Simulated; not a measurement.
PaO₂ (space group Fm-3m, No. 225): the input geometry of an electronic-structure calculation (not necessarily at equilibrium).

```
CELL_PARAMETERS angstrom
5.64805 0.00000 0.00000
0.00000 5.64805 0.00000
0.00000 0.00000 5.64805
ATOMIC_POSITIONS crystal
Pa 0.00000 0.00000 0.00000
O 0.25000 0.75000 0.75000
O 0.25000 0.25000 0.75000
Pa 0.00000 0.50000 0.50000
O 0.25000 0.25000 0.25000
O 0.25000 0.75000 0.25000
Pa 0.50000 0.00000 0.50000
O 0.75000 0.75000 0.25000
O 0.75000 0.25000 0.25000
Pa 0.50000 0.50000 0.00000
O 0.75000 0.25000 0.75000
O 0.75000 0.75000 0.75000
```

Describe how the polyhedra about Pa are linked (bonds: O–Pa below 2.8 Å).

Pa: PaO8 cube, sharing edges with twelve neighbours.

They form a three-dimensional framework of edge-sharing cubes.

Centre to centre across a shared edge: 3.99 Å.

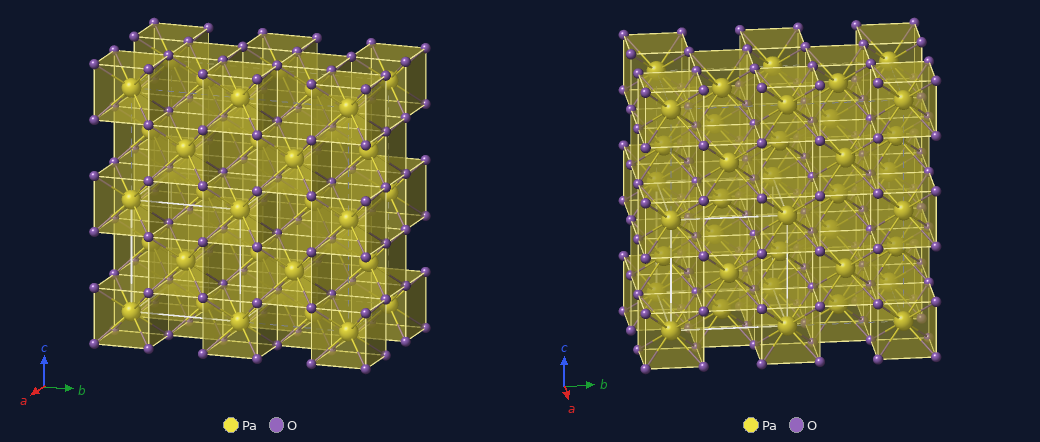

Polyhedra are drawn about Pa (bonds: O–Pa below 2.8 Å); other atoms are plain spheres. Two views of the same piece.

Timing: the PBE+U single point behind this (3 atoms in its input) took 16 s of wall time on 2 threads (processor not recorded). Command: `dft run input.yaml --threads 2 --pin off --max-ram 2662MiB --backend cpu --events-out ev --progress --plain --runs-dir out`. The program was a development build.
